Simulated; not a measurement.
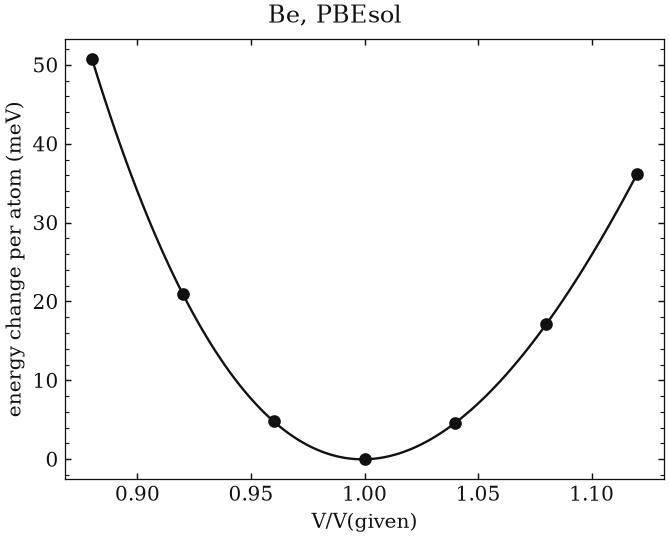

The plot gives the computed energy change per atom against V/V(given) for Be, space group Fm-3m (No. 225).

Structure:
```cif
data_structure
_symmetry_space_group_name_H-M 'P 1'
_symmetry_Int_Tables_number 1
_cell_length_a 2.2261
_cell_length_b 2.2261
_cell_length_c 2.2261
_cell_angle_alpha 60.000
_cell_angle_beta 60.000
_cell_angle_gamma 60.000
_cell_volume 7.80
loop_
_atom_site_label
_atom_site_type_symbol
_atom_site_fract_x
_atom_site_fract_y
_atom_site_fract_z
_atom_site_occupancy
Be1 Be 0.00000 0.00000 0.00000 1
```

How it was computed, with an electronic-structure code: plane-wave DFT, scalar-relativistic PAW made under PBE with cores redone for the functional, no dispersion; the given relaxed cell is scaled uniformly, energy at zero smearing counts from the unscaled cell, pressure at the given Fermi-Dirac smearing is positive in compression. Level: PBEsol, no spin polarisation.

```json
{"setting": "wave cutoff", "value": "420 eV"}
{"setting": "smearing width", "value": "0.1 eV"}
{"setting": "k mesh", "value": "28×28×28"}
```

V(given) is 7.80 Å³/atom.

This calculation gives: equilibrium volume 7.79 Å³/atom and bulk modulus 121 GPa.

Now the level changes from PBEsol to revPBE, each curve being scaled from that level's own relaxed cell. The second calculation uses k mesh 19×19×19. How do these quantities change?

The equilibrium volume rises from 7.79 to 8.05 Å³/atom (+3.3 %) and the bulk modulus falls from 121 to 117 GPa (−3.3 %).

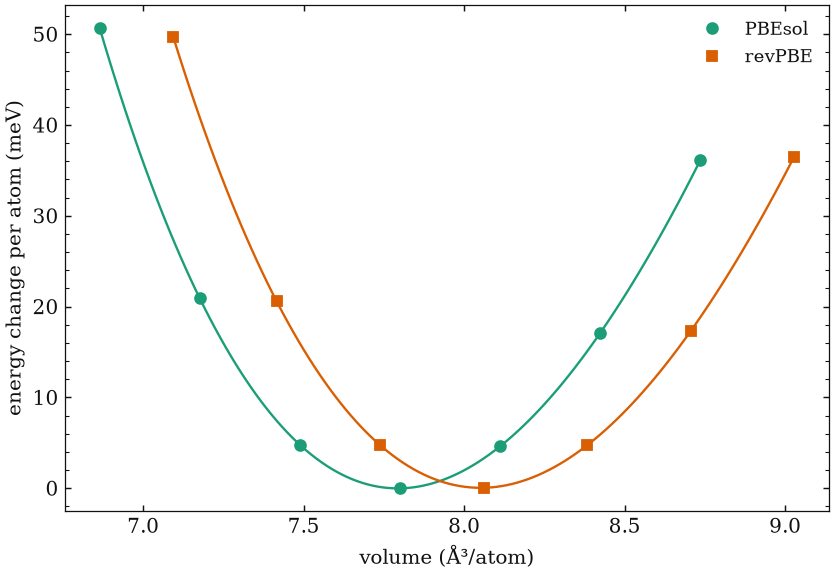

The two results together.

V0 and the bulk modulus come from third-order Birch–Murnaghan fits.

Wall-clock times: revPBE equation of state (7 runs), 0.45 to 0.59 s each; PBEsol equation of state (7 runs), 1.3 to 2.4 s each. They ran on 2 threads (processor not recorded). The times give a sense of scale, and aren't a controlled comparison. The program was a development build.
